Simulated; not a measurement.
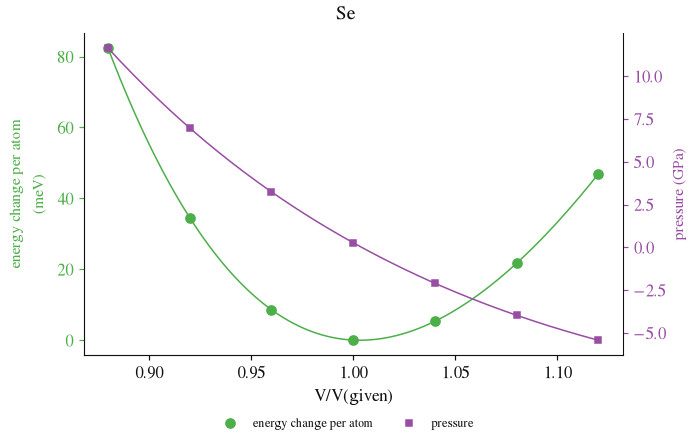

The picture above shows the energy change per atom and pressure against V/V(given) for Se, space group Im-3m (No. 229).

Structure:
```
CELL_PARAMETERS angstrom
-1.73527 1.73527 1.73527
1.73527 -1.73527 1.73527
1.73527 1.73527 -1.73527
ATOMIC_POSITIONS crystal
Se 0.00000 0.00000 0.00000
```

Computed with an electronic-structure code: plane-wave DFT, scalar-relativistic PAW made under PBE with cores redone for the functional, no dispersion; the given relaxed cell is scaled uniformly, energy at zero smearing counts from the unscaled cell, pressure at the given Fermi-Dirac smearing is positive in compression. Level: RPBE, no spin polarisation.

| setting | value |
| --- | --- |
| wave cutoff | 420 eV |
| smearing width | 0.1 eV |
| k mesh | 14×14×14 |

V(given) is 20.90 Å³/atom.

Give the fitted equation-of-state parameters.

Answer. A third-order Birch–Murnaghan fit gives V0 = 20.97 Å³/atom, B0 = 65.1 GPa and B′ = 4.7.

How does the pressure vary with V/V(given)?

Answer. It falls from 11.64 GPa at V/V(given) 0.88 to −5.43 GPa at 1.12, and changes sign near 1.00.

Time and hardware: 7 timed runs behind this (RPBE equation of state) needed 0.48 to 0.7 s of wall time each (median 0.61 s), on 2 threads of Intel Xeon 6975P-C (Granite Rapids). The hosts were shared with other jobs. The program was a development build.
